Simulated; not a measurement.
# Single-point calculation of Ge (part 1 of 2)

The run: single-point calculation of Ge (slab, 6 atoms in the cell). Method and program: DFT, PBE, all-electron LAPW, scalar-relativistic, no spin polarisation.

Figures and captions count atoms from 1; the log counts them from 0 in places.

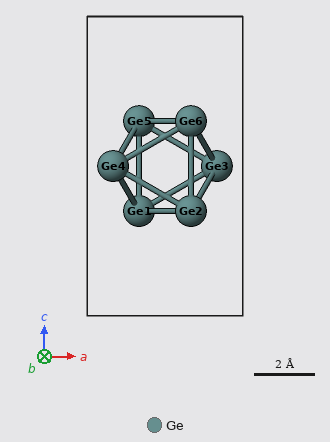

Fig. 1: The structure (ball-and-stick view of the cell of the calculation, with the vacuum cut short, along the b axis; atoms are numbered from 1 in the order of the input). An atom can appear more than once, as a periodic image.

Results in brief

```json
{"quantity": "outcome", "value": "converged"}
{"quantity": "electrons in bands (core shells apart)", "value": "132"}
{"quantity": "free energy", "value": "−342694.3248 eV"}
{"quantity": "Fermi energy", "value": "−0.275 eV"}
{"quantity": "electronic character", "value": "metal"}
{"quantity": "largest force (length of the vector)", "value": "0.907 eV/Å"}
{"quantity": "hardware", "value": "2 threads of Arm Neoverse V1, 24 GiB of memory available, shared host"}
{"quantity": "wall time", "value": "3.1 min (CPU time 6.2 min)"}
{"quantity": "peak memory", "value": "0.96 GiB"}
```

The input
```yaml
crystal:
  lattice:
    - [5.2101855718, 0.0, 0.0]
    - [0.0, 4.9288609634, 0.0]
    - [0.0, 0.0, 19.0081]
  atoms:
    - { symbol: Ge, position: [0.333333333, 0.75, 0.420873153] }
    - { symbol: Ge, position: [0.666666667, 0.25, 0.420873153] }
    - { symbol: Ge, position: [0.833333333, 0.75, 0.5] }
    - { symbol: Ge, position: [0.166666667, 0.25, 0.5] }
    - { symbol: Ge, position: [0.333333333, 0.75, 0.579126847] }
    - { symbol: Ge, position: [0.666666667, 0.25, 0.579126847] }
kpoints:
  mp_grid: { grid: [8, 8, 1] }
scf:
  occupations: { method: fermi_dirac, width: 0.05 }
hamiltonian:
  xc: pbe
  pseudopotentials: { kind: all_electron, lapw: { basis_error: 0.001 } }
output:
  forces: true
  stress: true
  eigenvalues: true
  populations: true
  dos: { projected: true, de: 0.2, e_range: [-14, 8] }
efield:
  axis: 3
  amplitude: 0
  dipole_correction: true
```

Launch command:
```bash
dft run input.yaml --threads 2 --pin off --max-ram 4096MiB --backend cpu --events-out ev --progress --plain --runs-dir out
```

The program's output
```
Ge: projections on atomic orbitals take those of the free atom 1s2 2s2 2p6 3s2 3p6 3d10 4s2 4p2, of charge +0.00 (hamiltonian.pseudopotentials.projection_atoms)
LAPW: plane waves up to 6.961 Å⁻¹, error target 1.0e-3 eV per atom; small_component_spin mean_spin; Ge in spheres of 1.504 Å, 22 of its electrons in bands, Dirac shells [] (how accurate: hamiltonian.pseudopotentials.lapw.basis_error, Limitations)
Engine: dft, aarch64-unknown-linux-gnu
Pseudopotentials: kind: all_electron
Pseudopotential: Ge, LAPW, valence charge 22, lapw/all_electron/scalar/gaussian/Ge, Koelling and Harmon's equation, gaussian nucleus
Functional definition: PBE
  parameter kappa = 0.804
  parameter beta = 0.06672455060314922
  exchange = pbe_x(kappa = kappa, mu = beta*pi^2/3)
  correlation = pbe_c(beta = beta)
Crystal: 6 atoms, lattice volume = 488.133 Å³
Basis set: ecut = 184.60664659442128 eV, 2791 PW (Γ), exchange–correlation at level 2
Bands: 80, of which v1, the nominal top of the filled ones, is band 66 counted from 1 (65 counted from 0)
Symmetry: 4 space group operations
k-points: 25 of 64
Non-local potential: Ge, projectors of the file, none
Initial density: superposition of atomic densities (neutral atoms: chi_scale 0, normalization atom)
Initial wavefunctions: plane waves of lowest kinetic energy (no species holds an atomic orbital)
Functional: x = pbe(κ = 0.804, μ = 0.2195149727645171), c = pbe(β = 0.06672455060314922)
iter 1 solved again at ethr=7.43e-4 eV; its pass at ethr=1.00e-1 eV (dr2=9.81e-1 eV) is discarded
SCF iter   1: F=—  HF=-342694.585910 eV  |F-HF|=—  |Δ(HF+E_count)|=         —  Δρ=4.99e-3  dr2=9.82e-1  ethr=7.43e-4  p=-0.000 e·Å  D=-2.45e-15 V/Å  ΔV_dip=0.00 eV  dr2_dipole=2.69e-26  V_vac-E_F(+/−)=5.41/5.41 eV  ⟨swp⟩=2.4  Hψ=12740  notcnv=0
efield: sawtooth ramp at fractional position 0.9500 (placed from the atoms, in the widest stretch of the axis that holds none; the zero of the levels goes with the place), width 0.1000; the density the first Hamiltonian is built on has a dipole p = 0.000 e·Å; the dipole correction subtracts the counter field D = 8.09e-14 V/Å, which shifts the + side's vacuum level by -0.00 eV against the − side's; the planar-averaged density in the ramp window peaks in size at 1.0e-6 e/Å³
preconditioner: auto → LDOS  [metal: Δε(μ)=0.031 eV  Ē_g=22.293 eV  σ=0.050 eV  W_gap=0.16  n_scr=84 (ndim 8)  ℏωp=15.4 eV  f_vac=0.670  D(μ)=5.86/eV (n_scr^D=28)  β→1.0]
iter 2 solved again at ethr=3.47e-5 eV; its pass at ethr=7.43e-4 eV (dr2=4.57e-2 eV) is discarded
SCF iter   2: F=—  HF=-342694.300586 eV  |F-HF|=—  |Δ(HF+E_count)|=   2.85e-1  Δρ=3.50e-3  dr2=4.57e-2  ethr=3.47e-5  p=-0.000 e·Å  D=-5.02e-9 V/Å  ΔV_dip=0.00 eV  dr2_dipole=5.89e-15  V_vac-E_F(+/−)=4.56/4.56 eV  ⟨swp⟩=2.0  Hψ=10883  notcnv=0
SCF iter   3: F=—  HF=-342694.371006 eV  |F-HF|=—  |Δ(HF+E_count)|=   7.04e-2  Δρ=9.55e-4  dr2=2.32e-2  ethr=3.46e-5  p=0.000 e·Å  D=4.03e-10 V/Å  ΔV_dip=-0.00 eV  dr2_dipole=5.08e-17  V_vac-E_F(+/−)=4.38/4.38 eV  ⟨swp⟩=3.0  Hψ=6602  notcnv=0
SCF iter   4: F=—  HF=-342694.322471 eV  |F-HF|=—  |Δ(HF+E_count)|=   4.85e-2  Δρ=6.62e-4  dr2=3.54e-3  ethr=1.76e-5  p=-0.000 e·Å  D=-9.35e-11 V/Å  ΔV_dip=0.00 eV  dr2_dipole=2.50e-20  V_vac-E_F(+/−)=4.29/4.29 eV  ⟨swp⟩=2.8  Hψ=6054  notcnv=0
SCF iter   5: F=—  HF=-342694.324412 eV  |F-HF|=—  |Δ(HF+E_count)|=         —  Δρ=2.73e-4  dr2=3.19e-4  ethr=2.68e-6  p=-0.000 e·Å  D=-6.37e-12 V/Å  ΔV_dip=0.00 eV  dr2_dipole=2.09e-19  V_vac-E_F(+/−)=4.22/4.22 eV  ⟨swp⟩=3.0  Hψ=6251  notcnv=0
the basis was enlarged: its passes take 338.1 KiB over the memory plan, 2 of 2 planned eigensolver slots
SCF iter   6: F=—  HF=-342694.324828 eV  |F-HF|=—  |Δ(HF+E_count)|=   4.16e-4  Δρ=6.83e-5  dr2=2.77e-5  ethr=2.42e-7  p=0.000 e·Å  D=2.65e-11 V/Å  ΔV_dip=-0.00 eV  dr2_dipole=5.90e-19  V_vac-E_F(+/−)=4.21/4.21 eV  ⟨swp⟩=3.0  Hψ=6305  notcnv=0
SCF iter   7: F=—  HF=-342694.324821 eV  |F-HF|=—  |Δ(HF+E_count)|=   6.86e-6  Δρ=2.62e-5  dr2=5.58e-6  ethr=2.09e-8  p=0.000 e·Å  D=3.52e-11 V/Å  ΔV_dip=-0.00 eV  dr2_dipole=2.83e-19  V_vac-E_F(+/−)=4.21/4.21 eV  ⟨swp⟩=3.0  Hψ=6191  notcnv=0
SCF iter   8: F=—  HF=-342694.324828 eV  |F-HF|=—  |Δ(HF+E_count)|=   6.44e-6  Δρ=1.11e-5  dr2=7.39e-7  ethr=4.23e-9  p=0.000 e·Å  D=1.17e-11 V/Å  ΔV_dip=-0.00 eV  dr2_dipole=5.67e-20  V_vac-E_F(+/−)=4.21/4.21 eV  ⟨swp⟩=3.0  Hψ=6204  notcnv=0
SCF iter   9: F=—  HF=-342694.324829 eV  |F-HF|=—  |Δ(HF+E_count)|=   1.23e-6  Δρ=2.97e-6  dr2=4.38e-8  ethr=5.60e-10  p=0.000 e·Å  D=1.65e-12 V/Å  ΔV_dip=-0.00 eV  dr2_dipole=2.21e-21  V_vac-E_F(+/−)=4.21/4.21 eV  ⟨swp⟩=3.0  Hψ=6214  notcnv=0
SCF iter  10: F=-342694.324829 eV  HF=-342694.324829 eV  |F-HF|=9.85e-8  |Δ(HF+E_count)|=   1.59e-7  Δρ=1.35e-6  dr2=1.09e-8  ethr=3.32e-11  p=-0.000 e·Å  D=-7.62e-14 V/Å  ΔV_dip=0.00 eV  dr2_dipole=1.67e-22  V_vac-E_F(+/−)=4.21/4.21 eV  ⟨swp⟩=3.0  Hψ=6177  notcnv=0
SCF 1 converged in 10 iterations: F = -342694.324829 eV  dr2 = 1.09e-8
```

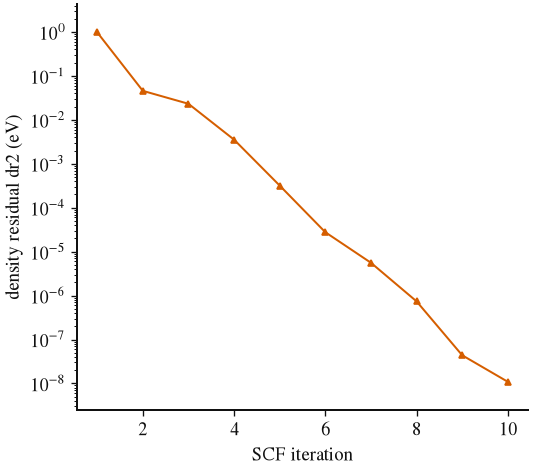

Fig. 2: Convergence of the self-consistent field: density residual dr2 against the SCF iteration. The residual falls at every step.

```
the search or the solves at the SCF's close seem to have found levels that the self-consistency loop had missed (the run counts 2). By its estimate they hold under 1e-12 electrons; where the run keeps them, the occupations were computed again with them
SCF converged after 10 iterations
Free energy (F): -342694.324829 eV
Harris-Foulkes:  -342694.324829 eV  (|F-HF|=9.85e-8)
Internal energy: -342694.283333 eV  (E = F + TS)
E sigma→0 (E₀):  -342694.304081 eV
Entropy (-TS):   -0.041496 eV (-6.916 meV/atom)
Fermi energy:    -0.275164 eV
Dipole field:    D = -0.000000 V/Å  (p = -0.000000 e·Å, saw-weighted, corrected)
Work function:   Φ+ = 4.2096 eV   Φ− = 4.2096 eV
Levels:          The Fermi level and band energies are counted from a zero that moves with the ramp; work functions are not
--- Per-component energies (eV) ---
  E_band       = -7583.666935
  E_kinetic    = 349864.406203
  E_xc         = -13010.190375
  E_efield     = 0.000000  (sawtooth field / dipole correction)
  E_electrostatic = -679548.499161  (all electrons and nuclei)
  E_smearing   = -0.041496  (= −TS)
  E_closure    = 0.000000  (closes the sum)
  E_atoms      = -342670.799504  (free atoms, spherical and without spin; not in F)
  Σ components = -342694.324829   (vs F -342694.324829, Δ=0.00e0)
  Basis errors (estimates in eV, not in F): energy 3.7e-4 per atom: plane waves 3.4e-4 (2.0e-4 summed), levels above the bands 4.7e-51, relativity 2.8e-8, radial functions 2.9e-5, core shells 2.3e-10; eigenvalues (radial functions only) 4.1e-7; not estimated: angular momenta, meshes, grids; target (lapw.basis_error) 1.0e-3; muffin-tin radii Ge 1.504 Å
--- Forces (eV/Å), atoms counted from 1 ---
  atom   1  Ge    -0.04824318     0.00000000     0.90606252
  atom   2  Ge     0.04824318     0.00000000     0.90606252
  atom   3  Ge    -0.12531765     0.00000000     0.00000000
  atom   4  Ge     0.12531765     0.00000000     0.00000000
  atom   5  Ge    -0.04824318     0.00000000    -0.90606252
  atom   6  Ge     0.04824318     0.00000000    -0.90606252
  max |Σ_I F_I| component: 9.94e-12 eV/Å
--- Stress (GPa, compression-positive) ---
       -1.712064       0.000000       0.000000
        0.000000      -1.866893       0.000000
        0.000000       0.000000      -1.787967
  P = ⅓ Tr σ = -1.7890 GPa (-17.890 kbar)
--- Band table (eV; the first three rows and the last of 25) ---
  k-point 0: bands = ["-164.0290", "-164.0290", "-164.0027", "-164.0026", "-164.0026", "-164.0026", "-111.1638", "-111.1634", "-111.1570", "-111.1570", "-111.1547", "-111.1545", "-111.1411", "-111.1411", "-111.1409", "-111.1409", "-111.1271", "-111.1271", "-111.1268", "-111.1268", "-111.1265", "-111.1265", "-111.1261", "-111.1261", "-24.9431", "-24.9359", "-24.9296", "-24.9263", "-24.9217", "-24.9162", "-24.9135", "-24.9090", "-24.8993", "-24.8961", "-24.8937", "-24.8913", "-24.8855", "-24.8850", "-24.8832", "-24.8828", "-24.8744", "-24.8715", "-24.8664", "-24.8634", "-24.8592", "-24.8516", "-24.8499", "-24.8492", "-24.8461", "-24.8461", "-24.8461", "-24.8390", "-24.8341", "-24.8300", "-11.8619", "-8.8795", "-7.3854", "-6.7801", "-6.6174", "-5.6863", "-4.3065", "-3.2972", "-1.3742", "-1.3390", "-0.7862", "-0.6452", "-0.2077", "0.1526", "0.2541", "0.3157", "1.2458", "3.0151", "3.0478", "3.1459", "3.3859", "3.6431", "3.7587", "4.2720", "4.6339", "5.1877"]
  k-point 1: bands = ["-164.0290", "-164.0290", "-164.0027", "-164.0026", "-164.0026", "-164.0026", "-111.1638", "-111.1635", "-111.1570", "-111.1570", "-111.1547", "-111.1545", "-111.1411", "-111.1411", "-111.1409", "-111.1409", "-111.1271", "-111.1271", "-111.1268", "-111.1268", "-111.1265", "-111.1265", "-111.1261", "-111.1261", "-24.9422", "-24.9336", "-24.9306", "-24.9272", "-24.9219", "-24.9161", "-24.9130", "-24.9104", "-24.8984", "-24.8979", "-24.8937", "-24.8929", "-24.8877", "-24.8859", "-24.8831", "-24.8804", "-24.8752", "-24.8685", "-24.8651", "-24.8602", "-24.8589", "-24.8539", "-24.8508", "-24.8507", "-24.8463", "-24.8460", "-24.8443", "-24.8381", "-24.8371", "-24.8292", "-11.7681", "-8.7957", "-7.6653", "-7.0268", "-6.5591", "-5.8661", "-3.5447", "-3.3083", "-1.6675", "-1.4126", "-1.3856", "-1.2787", "0.0095", "0.3173", "0.5506", "1.2345", "1.9672", "2.0874", "2.6469", "3.2352", "3.6114", "3.7338", "4.1176", "4.6934", "4.7235", "4.7350"]
```
